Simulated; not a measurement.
**Geometry relaxation of Se (part 2 of 2)**

The same run, continued: Se (Fd-3m, 2 atoms in the cell); DFT, PBE, PAW with the program's default frozen-core files, scalar-relativistic, no spin polarisation; cutoff 420 eV, 13×13×13 k-mesh, Fermi–Dirac smearing of 0.05 eV. The structure was built on a prototype by a generator; it need not be a known phase. Its volume is 0.76 times that of the source entry. It belongs to a series of runs on one base structure; here: diamond relaxed under pressure, PAW files.

Geometry of the input (Å; fractional positions):
```
0.0000  2.4866  2.4866
2.4866  0.0000  2.4866
2.4866  2.4866  0.0000
Se -0.1250  -0.1250  -0.1250
Se 0.1250  0.1250  0.1250
```

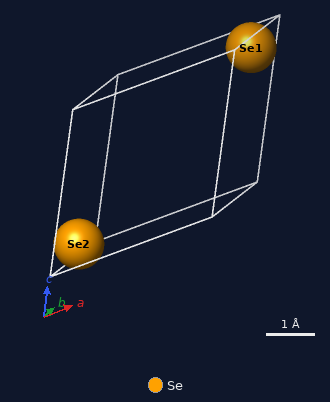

**Figure 1.** The geometry at step 2 of the log (ball-and-stick view of the cell of the calculation, seen slightly off an axis; atoms are numbered from 1 in the order of the input).

**Log, continued**
```
SCF iter   1: F=—  HF=-10933.551039 eV  |F-HF|=—  |Δ(HF+E_count)|=         —  Δρ=3.42e-4  dr2=4.70e-5  ethr=1.91e-7  ⟨swp⟩=4.2  Hψ=11790  notcnv=0
preconditioner: auto → Kerker (q_TF=auto, 2.675 Å⁻¹)  [metal: Δε(μ)=0.085 eV  Ē_g=12.887 eV  σ=0.050 eV  W_gap=0.39  n_scr=14 (ndim 8)  ℏωp=21.4 eV  f_vac=0.007  D(μ)=0.97/eV (n_scr^D=8)]
SCF iter   2: F=—  HF=-10933.551052 eV  |F-HF|=—  |Δ(HF+E_count)|=   1.28e-5  Δρ=2.25e-4  dr2=2.06e-5  ethr=1.47e-7  ⟨swp⟩=2.0  Hψ=2941  notcnv=0
SCF iter   3: F=—  HF=-10933.551056 eV  |F-HF|=—  |Δ(HF+E_count)|=   4.41e-6  Δρ=1.02e-4  dr2=5.79e-6  ethr=6.43e-8  ⟨swp⟩=1.4  Hψ=1760  notcnv=0
SCF iter   4: F=—  HF=-10933.551055 eV  |F-HF|=—  |Δ(HF+E_count)|=   1.02e-6  Δρ=3.18e-5  dr2=5.15e-7  ethr=1.81e-8  ⟨swp⟩=2.0  Hψ=2169  notcnv=0
SCF iter   5: F=-10933.551055 eV  HF=-10933.551055 eV  |F-HF|=2.12e-8  |Δ(HF+E_count)|=   1.77e-7  Δρ=8.38e-6  dr2=3.60e-8  ethr=6.25e-10  ⟨swp⟩=11.3  Hψ=13893  notcnv=0
SCF 3 converged in 5 iterations: F = -10933.551055 eV  dr2 = 3.60e-8
  Residual-converged pass: ⟨swp⟩=1.0  Hψ=2016  notcnv=0  max |occ|·‖R‖ = 7.0e-9 eV (tolerance 1.0e-8 eV)  dr2=3.60e-8  dr2_onsite=1.03e-9  max |Δocc| = 7.9e-11
relax step   3: F+E_penalty+E_count = -10933.55105545 eV  Δ(F+E_penalty+E_count) = -2.294e-1 eV  max|allowed force component| = 2.498e-16 eV/Å  Δτ_max = 0.0000 Å  P = +66.617 GPa  Ω = 36.006 Å³  energy of the carried Pulay correction = -1.017e-3 eV  (5 SCF iters, dr2 threshold 2.00e-7 eV, accepted)
Crystal: 2 atoms, lattice volume = 36.094 Å³
iter 1 solved again at ethr=5.99e-9 eV; its pass at ethr=3.10e-3 eV (dr2=1.92e-6 eV) is discarded
SCF iter   1: F=—  HF=-10933.587694 eV  |F-HF|=—  |Δ(HF+E_count)|=         —  Δρ=5.85e-5  dr2=1.57e-6  ethr=5.99e-9  ⟨swp⟩=3.1  Hψ=11040  notcnv=0
preconditioner: auto → Kerker (q_TF=auto, 2.674 Å⁻¹)  [metal: Δε(μ)=0.084 eV  Ē_g=12.873 eV  σ=0.050 eV  W_gap=0.39  n_scr=14 (ndim 8)  ℏωp=21.4 eV  f_vac=0.009  D(μ)=0.98/eV (n_scr^D=8)]
SCF iter   2: F=—  HF=-10933.587707 eV  |F-HF|=—  |Δ(HF+E_count)|=   1.25e-5  Δρ=3.96e-5  dr2=7.53e-7  ethr=4.90e-9  ⟨swp⟩=2.1  Hψ=2660  notcnv=0
SCF iter   3: F=-10933.587707 eV  HF=-10933.587707 eV  |F-HF|=4.54e-8  |Δ(HF+E_count)|=   8.36e-8  Δρ=1.64e-5  dr2=1.63e-7  ethr=6.25e-10  ⟨swp⟩=8.0  Hψ=12380  notcnv=0
SCF 4 converged in 3 iterations: F = -10933.587707 eV  dr2 = 1.63e-7
relax step   4: F+E_penalty+E_count = -10933.58770672 eV  Δ(F+E_penalty+E_count) = -3.665e-2 eV  max|allowed force component| = 2.498e-16 eV/Å  Δτ_max = 0.0000 Å  P = +66.010 GPa  Ω = 36.094 Å³  energy of the carried Pulay correction = -1.033e-3 eV  (3 SCF iters, dr2 threshold 2.00e-7 eV, accepted)
Basis set: ecut = 420 eV, 725 PW (Γ), exchange–correlation on 50×50×50 points (8 copies of the dense FFT grid, shifted against one another)
Initial wavefunctions: pseudopotential atomic-orbital guess (no wavefunctions were taken with the density)
iter 1 solved again at ethr=1.36e-7 eV; its pass at ethr=3.10e-3 eV (dr2=4.34e-5 eV) is discarded
SCF iter   1: F=—  HF=-10933.578978 eV  |F-HF|=—  |Δ(HF+E_count)|=         —  Δρ=1.90e-3  dr2=3.20e-5  ethr=1.36e-7  ⟨swp⟩=2.6  Hψ=11955  notcnv=0
preconditioner: auto → Kerker (q_TF=auto, 2.674 Å⁻¹)  [metal: Δε(μ)=0.086 eV  Ē_g=12.876 eV  σ=0.050 eV  W_gap=0.39  n_scr=14 (ndim 8)  ℏωp=21.4 eV  f_vac=0.008  D(μ)=0.99/eV (n_scr^D=8)]
SCF iter   2: F=—  HF=-10933.586191 eV  |F-HF|=—  |Δ(HF+E_count)|=   7.21e-3  Δρ=9.64e-4  dr2=7.57e-6  ethr=9.98e-8  ⟨swp⟩=2.0  Hψ=2149  notcnv=0
SCF iter   3: F=—  HF=-10933.588626 eV  |F-HF|=—  |Δ(HF+E_count)|=   2.43e-3  Δρ=7.65e-5  dr2=2.13e-7  ethr=2.37e-8  ⟨swp⟩=2.0  Hψ=2129  notcnv=0
SCF iter   4: F=—  HF=-10933.588640 eV  |F-HF|=—  |Δ(HF+E_count)|=   1.38e-5  Δρ=9.14e-6  dr2=5.05e-8  ethr=6.64e-10  ⟨swp⟩=2.0  Hψ=1895  notcnv=0
SCF iter   5: F=—  HF=-10933.588640 eV  |F-HF|=—  |Δ(HF+E_count)|=   1.36e-8  Δρ=4.29e-6  dr2=1.10e-8  ethr=1.58e-10  ⟨swp⟩=3.0  Hψ=3057  notcnv=0
SCF iter   6: F=—  HF=-10933.588640 eV  |F-HF|=—  |Δ(HF+E_count)|=   2.78e-9  Δρ=2.11e-6  dr2=2.83e-9  ethr=3.45e-11  ⟨swp⟩=2.0  Hψ=3005  notcnv=0
SCF iter   7: F=—  HF=-10933.588640 eV  |F-HF|=—  |Δ(HF+E_count)|=   1.04e-9  Δρ=2.16e-7  dr2=1.65e-11  ethr=8.84e-12  ⟨swp⟩=2.0  Hψ=2204  notcnv=0
SCF iter   8: F=-10933.588640 eV  HF=-10933.588640 eV  |F-HF|=1.82e-12  |Δ(HF+E_count)|=  1.09e-11  Δρ=2.17e-8  dr2=1.07e-13  ethr=1.00e-12  ⟨swp⟩=5.0  Hψ=6604  notcnv=0
SCF 5 converged in 8 iterations: F = -10933.588640 eV  dr2 = 1.07e-13
relax step   5: F+E_penalty+E_count = -10933.58863960 eV  Δ(F+E_penalty+E_count) = -9.329e-4 eV  max|allowed force component| = 2.683e-16 eV/Å  Δτ_max = 0.0000 Å  P = +66.007 GPa  Ω = 36.094 Å³  stress off target by 7.45e-3 GPa  SCF on the basis re-selected at this cell (its energy is not comparable with the rows above)  (8 SCF iters)
basis re-selected at this cell: Δ(F+E_penalty+E_count) = -9.329e-4 eV, ΔP = -0.003 GPa vs the last step (what re-selecting the basis moved, of the pressure what is left beyond the Pulay correction that the steps carried, after the strain that the cell walked since its last selection, with what the two solves' SCF thresholds leave and, on support functions, any second-order correction that the steps lacked; it is no measure of the basis error at this ecutwfc). The dense FFT grid was sized anew with the basis: this SCF ran on 25×25×25 points, the steps before it on 24×24×24, so part of this shift can come from that change (see relax.cell in the input reference). This SCF's stress stands 7.45e-3 GPa from its target on what of the cell is left free (relax.cell.stress_tol is 3.30e-2 GPa) and its largest allowed force component is 2.68e-16 eV/Å (relax.f_tol is 5.00e-3 eV/Å): within both
SCF converged after 8 iterations
Free energy (F): -10933.588640 eV
Harris-Foulkes:  -10933.588640 eV  (|F-HF|=1.82e-12)
Internal energy: -10933.579878 eV  (E = F + TS)
E sigma→0 (E₀):  -10933.584259 eV
Entropy (-TS):   -0.008761 eV (-4.381 meV/atom)
Fermi energy:    14.366260 eV
--- Per-component energies (eV) ---
  E_band       = -635.360201
  E_kinetic    = 251.159188
  E_local      = -4417.475170  (includes V_loc(G=0)·N_el)
  E_nonlocal   = -1187.241181
  E_hartree    = 2243.089385
  E_xc         = -214.660425
  E_vxc        = -204.545923  (∫ρ·V_xc dr)
  E_paw        = -3823.250586  (= ΣΔE_a)
  E_vpaw       = 436.565292  (= ΣTr[D̂ρ^β])
  E_aug_tail   = -0.001176  (compensation charges beyond the density's cutoff)
  E_ewald      = -3785.199915
  E_smearing   = -0.008761  (= −TS)
  E_closure    = 0.000000  (closes the sum)
  Σ components = -10933.588640   (vs F -10933.588640, Δ=0.00e0)
--- Forces (eV/Å), atoms counted from 1 ---
  atom   1  Se     0.00000000     0.00000000     0.00000000
  atom   2  Se    -0.00000000    -0.00000000    -0.00000000
  max |Σ_I F_I| component: 3.70e-17 eV/Å
--- Stress (GPa, compression-positive) ---
       66.007453      -0.000000      -0.000000
       -0.000000      66.007453      -0.000000
       -0.000000      -0.000000      66.007453
  P = ⅓ Tr σ = 66.0075 GPa (660.075 kbar)
--- Band table (eV; the first three rows and the last of 84) ---
  k-point 0: bands = ["-35.3227", "-35.3227", "-35.3227", "-35.2902", "-35.2902", "-35.1947", "-35.1947", "-35.1911", "-35.1911", "-35.1911", "-5.8073", "6.9307", "8.8243", "8.8243", "8.8243", "12.6220", "12.6220", "12.6220", "18.7860", "21.4952"]
  k-point 1: bands = ["-35.3239", "-35.3239", "-35.3220", "-35.2886", "-35.2886", "-35.1984", "-35.1984", "-35.1917", "-35.1877", "-35.1877", "-5.7317", "6.1398", "8.7097", "8.7097", "9.2970", "12.7917", "12.7917", "12.8405", "19.1252", "21.1647"]
  k-point 2: bands = ["-35.3265", "-35.3265", "-35.3201", "-35.2846", "-35.2846", "-35.2034", "-35.2034", "-35.1937", "-35.1837", "-35.1837", "-5.5080", "4.7635", "8.4348", "8.4348", "9.6713", "13.2039", "13.2039", "13.6312", "19.9536", "20.6870"]
  k-point 83: bands = ["-35.3455", "-35.3439", "-35.2738", "-35.2609", "-35.2486", "-35.2392", "-35.2370", "-35.2271", "-35.1656", "-35.1641", "-2.1209", "-1.3052", "5.2449", "5.6527", "13.6206", "14.0545", "15.5773", "16.3376", "21.0244", "22.2442"]
--- Relaxed structure (4 steps of the walk, 4 accepted, 1 SCFs on fresh bases) ---
  F+E_penalty+E_count = -10933.58863960 eV   max|allowed force component| = 2.683e-16 eV/Å   (the final SCF, on the basis selected at the relaxed cell)
  cell:  # Å, volume = 36.0945 Å³
    - [1.98719509282928e-33, 2.623032318509199, 2.623032318509199]
    - [2.623032318509199, -8.552847072295026e-50, 2.623032318509199]
    - [2.623032318509199, 2.623032318509199, 3.566760423026913e-34]
  atoms:
    - { symbol: Se, position: [-0.125, -0.125, -0.125] }
    - { symbol: Se, position: [0.125, 0.125, 0.125] }
```

**File rho_z.tsv**
```
# z_ang	rho[e/angstrom^3]
# format = dft-planar-average/11
# lattice	0.000000000	2.623032319	2.623032319
# lattice	2.623032319	-0.000000000	2.623032319
# lattice	2.623032319	2.623032319	0.000000000
# sites	2
# site	34	-0.655758080	-0.655758080	-0.655758080
# site	34	0.655758080	0.655758080	0.655758080
0.000000	1.344638e0
0.148381	1.462939e0
0.296762	1.706801e0
0.445143	1.825619e0
0.593524	1.649417e0
0.741906	1.249050e0
0.890287	8.318647e-1
1.038668	5.311152e-1
1.187049	3.537715e-1
1.335430	2.573292e-1
1.483811	2.051416e-1
1.632192	1.756923e-1
1.780573	1.609630e-1
1.928954	1.609630e-1
2.077336	1.756923e-1
2.225717	2.051416e-1
2.374098	2.573292e-1
2.522479	3.537715e-1
2.670860	5.311152e-1
2.819241	8.318647e-1
2.967622	1.249050e0
3.116003	1.649417e0
3.264385	1.825619e0
3.412766	1.706801e0
3.561147	1.462939e0
```

**File v_z.tsv**
```
# z_ang	v_es[eV]	v_tot[eV]
# format = dft-planar-average/11
# xc	pbe
# density_cutoff_ev	1680
# datasets	Se=:simpson_from_first_knot:soft
# lattice	0.000000000	2.623032319	2.623032319
# lattice	2.623032319	-0.000000000	2.623032319
# lattice	2.623032319	2.623032319	0.000000000
# sites	2
# site	34	-0.655758080	-0.655758080	-0.655758080
# site	34	0.655758080	0.655758080	0.655758080
0.000000	3.801425e0	-9.639188e0
0.148381	3.978661e0	-9.413551e0
0.296762	4.557107e0	-8.688068e0
0.445143	5.575843e0	-7.391947e0
0.593524	6.863733e0	-5.661931e0
0.741906	8.062551e0	-3.871154e0
0.890287	8.981036e0	-2.260673e0
1.038668	9.783269e0	-7.277111e-1
1.187049	1.068631e1	8.828903e-1
1.335430	1.181474e1	2.652192e0
1.483811	1.308306e1	4.473195e0
1.632192	1.414204e1	5.915596e0
1.780573	1.467214e1	6.599014e0
1.928954	1.467214e1	6.599014e0
2.077336	1.414204e1	5.915596e0
2.225717	1.308306e1	4.473195e0
2.374098	1.181474e1	2.652192e0
2.522479	1.068631e1	8.828903e-1
2.670860	9.783269e0	-7.277111e-1
2.819241	8.981036e0	-2.260673e0
2.967622	8.062551e0	-3.871154e0
3.116003	6.863733e0	-5.661931e0
3.264385	5.575843e0	-7.391947e0
3.412766	4.557107e0	-8.688068e0
3.561147	3.978661e0	-9.413551e0
```

**Trajectory as extended XYZ (Å, eV, eV/Å), 5 frames, from step=1 to step=5**
```
2
Lattice="0.0000 2.4866 2.4866 2.4866 0.0000 2.4866 2.4866 2.4866 0.0000" Properties=species:S:1:pos:R:3:forces:R:3 step=1 energy=-10930.63840 pressure_GPa=115.88
Se   -0.6216   -0.6216   -0.6216    0.0000   0.0000   0.0000
Se    0.6216    0.6216    0.6216    0.0000   0.0000   0.0000
2
Lattice="0.0000 2.6078 2.6078 2.6078 0.0000 2.6078 2.6078 2.6078 0.0000" Properties=species:S:1:pos:R:3:forces:R:3 step=2 energy=-10933.32164 pressure_GPa=70.42
Se   -0.6519   -0.6519   -0.6519    0.0000   0.0000   0.0000
Se    0.6519    0.6519    0.6519    0.0000   0.0000   0.0000
2
Lattice="0.0000 2.6209 2.6209 2.6209 0.0000 2.6209 2.6209 2.6209 0.0000" Properties=species:S:1:pos:R:3:forces:R:3 step=3 energy=-10933.55105 pressure_GPa=66.62
Se   -0.6552   -0.6552   -0.6552    0.0000   0.0000   0.0000
Se    0.6552    0.6552    0.6552    0.0000   0.0000   0.0000
2
Lattice="0.0000 2.6230 2.6230 2.6230 0.0000 2.6230 2.6230 2.6230 0.0000" Properties=species:S:1:pos:R:3:forces:R:3 step=4 energy=-10933.58771 pressure_GPa=66.01
Se   -0.6558   -0.6558   -0.6558    0.0000   0.0000   0.0000
Se    0.6558    0.6558    0.6558    0.0000   0.0000   0.0000
2
Lattice="0.0000 2.6230 2.6230 2.6230 0.0000 2.6230 2.6230 2.6230 0.0000" Properties=species:S:1:pos:R:3:forces:R:3 step=5 energy=-10933.58864 pressure_GPa=66.01
Se   -0.6558   -0.6558   -0.6558    0.0000   0.0000   0.0000
Se    0.6558    0.6558    0.6558    0.0000   0.0000   0.0000
```

**Summary**

```json
{"quantity": "outcome", "value": "converged"}
{"quantity": "space group (tolerance 0.01 Å)", "value": "Fd-3m (227)"}
{"quantity": "electrons treated", "value": "32"}
{"quantity": "free energy", "value": "−10933.5886 eV"}
{"quantity": "Fermi energy", "value": "14.366 eV"}
{"quantity": "pressure", "value": "66.01 GPa"}
{"quantity": "final volume", "value": "36.09 Å³"}
{"quantity": "largest force (length of the vector) at the end", "value": "under 0.001 eV/Å"}
{"quantity": "final cell", "value": "a = 3.710 Å, b = 3.710 Å, c = 3.710 Å, α = 60.00°, β = 60.00°, γ = 60.00°"}
{"quantity": "hardware", "value": "1 thread of Intel Xeon (Granite Rapids), 64 GiB of memory available, shared host"}
{"quantity": "wall time", "value": "15 s"}
{"quantity": "peak memory", "value": "0.37 GiB"}
```

**Notes**

The cell was relaxed to the target pressure of the input; what is minimised is then the enthalpy E + pV.
